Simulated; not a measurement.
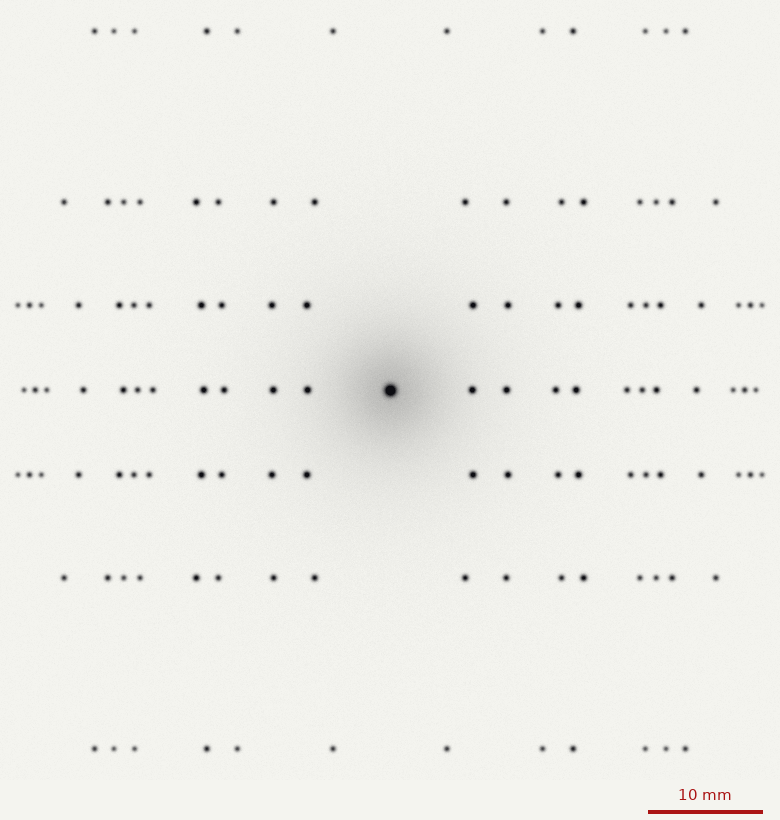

Simulated X-ray rotation photograph: Mo Kα radiation (λ = 0.7107 Å), cylindrical film of radius 30.0 mm unrolled, rotation axis vertical and normal to the beam, kinematic intensities without Lorentz or polarisation factors, the film spanning ±63° about the beam; spots down to d = 0.67 Å.

Question: What lattice repeat along the rotation axis do the layer lines give?

Answer: The first layer line lies 7.5 mm from the equator, so tan ν = 0.250, sin ν = 0.242 and the period is λ/sin ν = 2.93 Å. Further lines follow at 16.6, 31.7 mm.

The crystal is Zr, space group Pm-3m (No. 221), a = 2.93 Å. Structure: the input geometry of an electronic-structure calculation (not necessarily at equilibrium); the starting structure was generated, so it need not be a known form of this composition.

Question: About which axis was it rotated?

Answer: About [001] (or an equivalent direction), whose length in the conventional cell is 2.934 Å.

The calculation behind this needed 1 s of wall time on 2 threads of Arm Neoverse V2. The host was shared, so the time is rough. The program was a development build.
